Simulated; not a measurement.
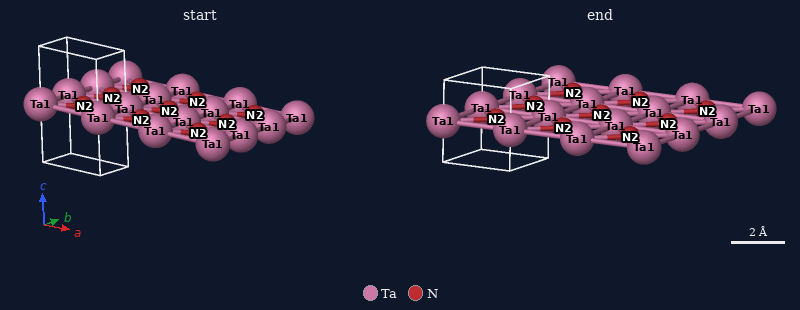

The structure of solid TaN (a generated structure, set up in C2/m) (coarse preliminary run) before (left) and after (right) a relaxation, at one scale.

Style: ball-and-stick. Shown: the cell of the calculation, repeated 3 × 3 × 1 with one cell outlined, slightly off an axis.

Theory: DFT PBE, scalar-relativistic, plane waves, PAW.

Input file:
```yaml
crystal:
  lattice:
    - [1.7050397, -2.14251378, 0.0]
    - [1.7050397, 2.14251378, 0.0]
    - [-0.6473645, 0.0, 4.51169725]
  atoms:
    - { symbol: Ta, position: [0.0, 0.0, 0.5] }
    - { symbol: "N", position: [0.5, 0.5, 0.5] }
basis:
  ecutwfc: 420
kpoints:
  mp_grid: { grid: [6, 6, 4] }
hamiltonian:
  xc: pbe
scf:
  occupations: { method: gaussian, width: 0.1 }
  lower_state_search: "off"
output:
  forces: true
  stress: true
  eigenvalues: true
relax:
  adjacent_minimum: "off"
  f_tol: 0.04
  max_steps: 70
  cell: { stress_tol: 0.4 }
```

Run as
```bash
dft run input.yaml --threads 1 --pin off --max-ram 2560MiB --backend cpu --events-out ev --progress --plain --runs-dir out
```

**Describe what moved and what it gained.**

No atom moves by more than 0.005 Å relative to the cell. The volume changes by −14.8 %, with a = b 2.738 → 2.954 Å (+7.9 %), c 4.558 → 3.218 Å (−29.4 %), α 95.1° → 90.0°, β 95.1° → 90.0°, γ 103.0° → 90.0°. Among the contacts that change: Ta1–Ta1 4.558 → 3.218 Å, Ta1–N2 1.705 → 2.088 Å, Ta1–Ta1 (another image) 2.738 → 2.954 Å, Ta1–N2 (another image) 2.143 → 2.090 Å. The space group (tolerance 0.01 Å) goes from C2/m (No. 12) to P4/mmm (No. 123). Over 11 accepted moves (13 points after the start) the energy falls by 2741 meV per atom. All forces vanish by symmetry, so only the cell relaxes. Pressure: 95.40 GPa at the start and 0.10 GPa at the end. The SCF was repeated twice at an unchanged geometry on a basis and grid sized afresh for the cell, which shifted the energy by 27.0 meV per atom at most. The run took 22 s on 1 thread of Arm Neoverse V1 (shared host), peak memory 0.3 GiB.

Limits of the set-up: the k-point mesh may be coarse for a cell with partly filled bands; without a dispersion correction the spacing of layers or molecules that only dispersion holds together is unreliable.
